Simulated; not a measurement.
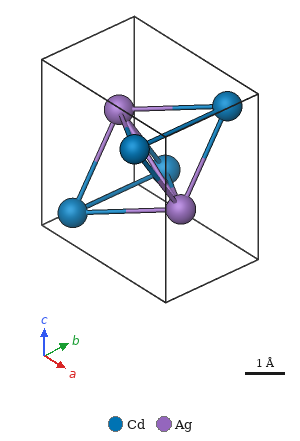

Normal modes of crystalline CdAg (a generated structure), space group Pmma (No. 51), at the zone centre. Style: ball-and-stick. Shown: the cell of the calculation, from a free direction.

Level of theory: DFT PBE, scalar-relativistic, plane waves, PAW. Set-up: plane-wave cutoff 420 eV; k-point mesh 10 × 16 × 10; occupations fermi dirac; smearing width 0.15 eV; no spin polarisation.

The frequencies depend somewhat on the k-mesh and the smearing.

List the optical modes.

The calculation's cell holds 4 atoms, so there are 9 optical modes, in 9 levels. The optical modes span 2A_g + 2B₂g + 2B₃g + B₂u + B₃u + B₁u. No level is unstable.

```csv
level,symmetry,frequency (cm⁻¹),activity
1,A_g,50,Raman-active
2,B₂g,55,Raman-active
3,B₃g,73,Raman-active
4,B₃g,76,Raman-active
5,B₂u,100,infrared-active
6,B₃u,111,infrared-active
7,B₁u,122,infrared-active
8,A_g,139,Raman-active
9,B₂g,145,Raman-active
```

In this calculation the crystal has no gap, so free carriers would screen its infrared response.

The displacement patterns, 6 of the levels:

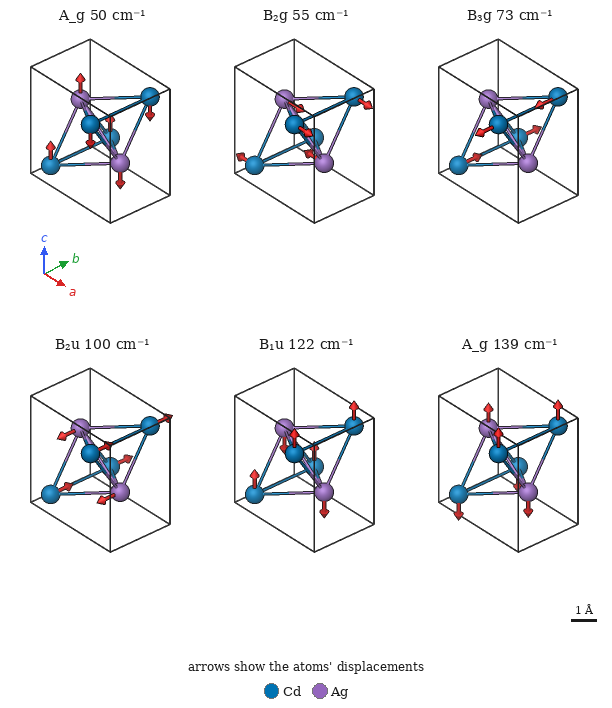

The PBE phonon run behind this took 45 min of wall time on one thread of Arm Neoverse N1, with a peak memory of 2.4 GiB. Launch command: `dft run input.yaml --threads 1 --pin off --max-ram 2560MiB --backend cpu --events-out ev --progress --plain --runs-dir out`. The host was shared with other jobs. The program was a development build.
